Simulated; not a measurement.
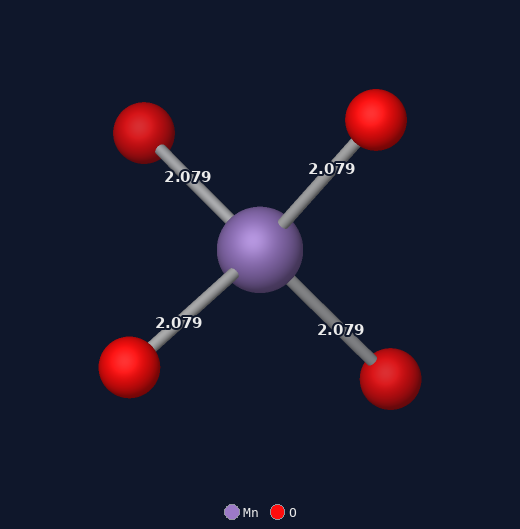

The surroundings of site Mn1 (at 0.250, 0.250, 0.250) in MnO in space group F-43m, with bond lengths in Å.

Source of the atomic positions: the geometry relaxed with DFT PBE, scalar-relativistic, plane waves, PAW; the starting structure was generated, so it need not be a known form of this composition.

```xyz
8
Lattice="4.8008 0.0000 0.0000 0.0000 4.8008 0.0000 0.0000 0.0000 4.8008" Properties=species:S:1:pos:R:3 pbc="T T T"
Mn    1.2002    1.2002    1.2002
O     2.4004    0.0000    0.0000
Mn    1.2002    3.6006    3.6006
O     2.4004    2.4004    2.4004
Mn    3.6006    1.2002    3.6006
O     0.0000    0.0000    2.4004
Mn    3.6006    3.6006    1.2002
O     0.0000    2.4004    0.0000
```

Bond valence s = exp((R0 − d)/b), R0 fitted to published crystal structures with b = 0.37 Å, summed over all anions within 5 Å; R0 in Å: Mn2+–O 1.783; Mn3+–O 1.745; Mn4+–O 1.757; Mn7+–O 1.813.

Q: Which oxidation state of Mn do these bonds support?

A: With the Mn2+ parameters the computed sum is 4 × 0.449 = 1.80. With the Mn3+ parameters the computed sum is 4 × 0.405 = 1.62. With the Mn4+ parameters the computed sum is 4 × 0.419 = 1.68. With the Mn7+ parameters the computed sum is 4 × 0.487 = 1.95. The sum matches its own assumption best for Mn2+, which also balances the formula's charge.

Q: And over the whole structure?

A:
```json
{"site": "Mn1", "x, y, z": "0.250, 0.250, 0.250", "formal valence": "+2", "bond-valence sum": "1.83", "difference": "-0.17"}
{"site": "O1", "x, y, z": "0.500, 0.000, 0.000", "formal valence": "−2", "bond-valence sum": "1.83", "difference": "-0.17"}
```

These sums include all anions within 5 Å. The global instability index (root mean square of the differences over all atoms) is 0.17 v.u.: moderate strain, common in real structures. Cells relaxed with PBE tend to have slightly long bonds, which would lower such sums; a cell held at other lengths needn't follow.

The PBE cell relaxation behind this (2 atoms in its input) took 51 s on one thread of Arm Neoverse V2, with a peak memory of 0.53 GiB. Command: `dft run input.yaml --threads 1 --pin off --max-ram 2048MiB --backend cpu --events-out ev --progress --plain --runs-dir out`. The host was shared, so the time is rough. The program was a development build.
